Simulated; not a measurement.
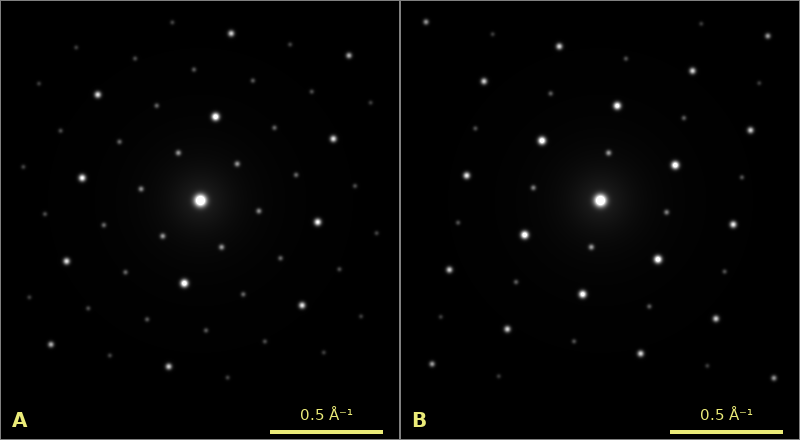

Kinematic electron diffraction patterns (300 kV, B = 0.5 Å², same scale, each along a low-index zone) of two structures of composition BaGe3, each relaxed at zero pressure with DFT PBE, scalar-relativistic, plane waves, PAW.

The structures (standard cells):
1. Fm-3m (No. 225), a = 7.419 Å, 16 atoms; generated start, possibly hypothetical
2. Pm-3m (No. 221), a = 4.639 Å, 4 atoms; generated start, possibly hypothetical

Question: Which pattern belongs to which structure, and along which zone?

Answer: A is structure 1 along [110] or an equivalent direction: centred rectangular net of -1 1 -1 at d = 4.28 Å and -1 1 1 at d = 4.28 Å, 70.5° apart (some points of this net are extinct or too weak to see). B is structure 2 along [110] or an equivalent direction: rectangular net of 0 0 1 at d = 4.64 Å and 1 -1 0 at d = 3.28 Å, 90.0° apart (some points of this net are extinct or too weak to see).

Question: Which structure lies lowest at this level of theory, and by how much?

Answer: Structure 2 (Pm-3m, 24.95 Å³ an atom) is the lowest of these; structure 1 (Fm-3m, 25.52 Å³ an atom) lies about 120 meV an atom higher. These are static energies at 0 K; other structures, not shown, may lie lower still.

Of two timed runs behind this (PBE cell relaxation; inputs of 4 atoms), the shorter took 39 s of wall time and the longer 46 s, on one thread of Arm Neoverse V1 or Arm Neoverse V2. Launch command: `dft run input.yaml --threads 1 --pin off --max-ram 2560MiB --backend cpu --events-out ev --progress --plain --runs-dir out`. The hosts were shared with other jobs. The program was a development build.
